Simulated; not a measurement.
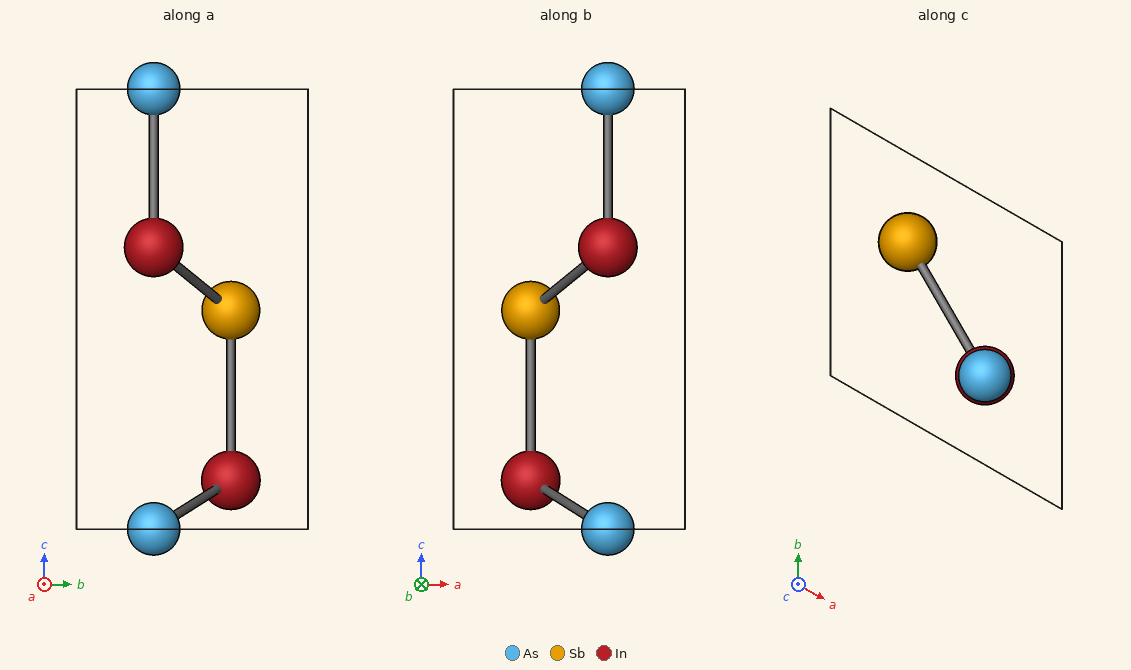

Ball-and-stick drawing of the structure, looking along the a axis, along the b axis and along the c axis. The conventional unit cell is outlined; an atom on or near a face, edge or corner is repeated at each equivalent position.

Lattice parameters: a = 4.4702 Å, b = 4.4702 Å, c = 7.3600 Å, α = 90.000°, β = 90.000°, γ = 120.000°.

Express the structure as a CIF in P1 with every atom of the cell, with free fractional coordinates to two decimals.

Answer.
```cif
data_structure
_symmetry_space_group_name_H-M 'P 1'
_symmetry_Int_Tables_number 1
_cell_length_a 4.4702
_cell_length_b 4.4702
_cell_length_c 7.3600
_cell_angle_alpha 90.000
_cell_angle_beta 90.000
_cell_angle_gamma 120.000
_cell_volume 127.37
loop_
_atom_site_label
_atom_site_type_symbol
_atom_site_fract_x
_atom_site_fract_y
_atom_site_fract_z
_atom_site_occupancy
As1 As 0.6667 0.3333 0.00 1
Sb1 Sb 0.3333 0.6667 0.50 1
In1 In 0.6667 0.3333 0.64 1
In2 In 0.3333 0.6667 0.11 1
```

The cell started as a structure type filled with these elements by a generator (whether the compound takes this form wasn't checked). Earlier steps of the study may have refined or changed the cell and positions. The program was used for an electronic-structure calculation on it.

Timing: the run behind this (4 atoms in its input) needed 71 s of wall time on 2 threads (processor not recorded). The program was a development build.
